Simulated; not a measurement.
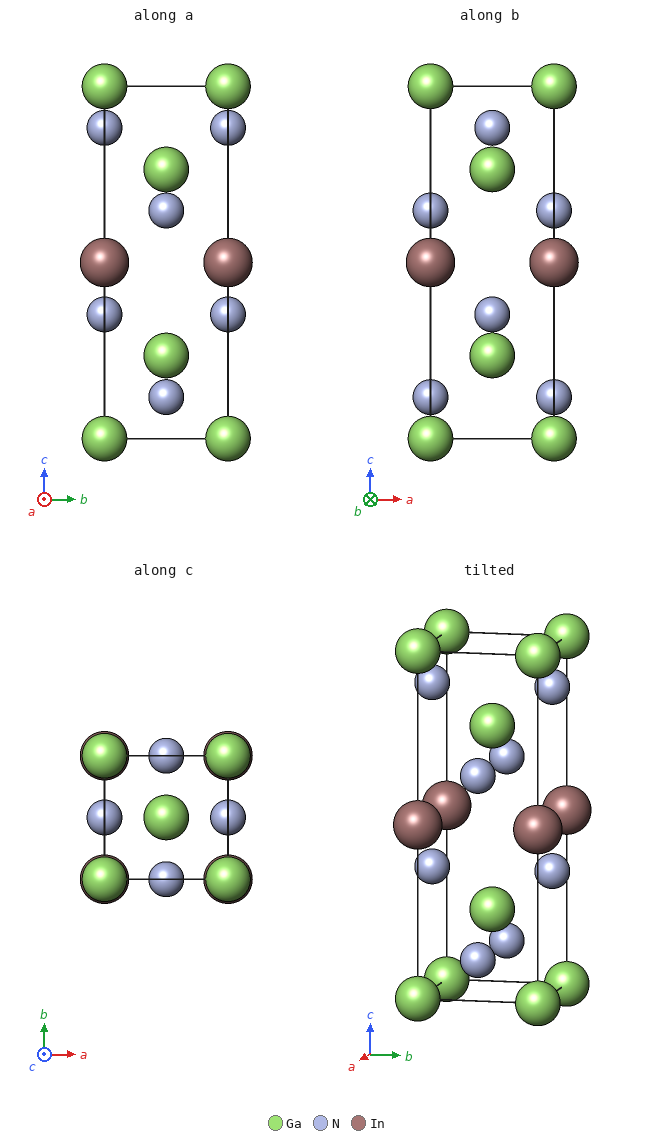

The figure gives a spheres-only picture of the atoms, viewed along the a axis, along the b axis, along the c axis and slightly off an axis. The conventional unit cell is outlined; an atom on or near a face, edge or corner is repeated at each equivalent position.

Lattice parameters: a = 3.294 Å, b = 3.294 Å, c = 9.397 Å, α = 90.00°, β = 90.00°, γ = 90.00°. Put a along x and b in the xy plane.

Record the structure as a POSCAR file, with free fractional coordinates to two decimals.

```
Ga N In
1.0
     3.294    0.000    0.000
     0.000    3.294    0.000
     0.000    0.000    9.397
Ga N In
3 4 1
Direct
  0.50 0.50 0.76
  0.00 0.00 0.00
  0.50 0.50 0.24
  0.50 0.00 0.88
  0.00 0.50 0.12
  0.50 0.00 0.35
  0.00 0.50 0.65
  0.00 0.00 0.50
```

The structure was taken from a structure type filled with these elements by a generator (whether the compound takes this form wasn't checked). This is the structure after a relaxation with the program, DFT, PBE, plane waves, PAW.

Run time: the PBE relaxation behind this (8 atoms in its input) needed 43 s on 4 threads of Arm Neoverse V1, with a peak memory of 0.49 GiB. Command: `dft run input.yaml --threads 4 --pin off --max-ram 6451MiB --backend cpu --events-out ev --progress --plain --runs-dir out`. The host was shared, and the program was a development build.
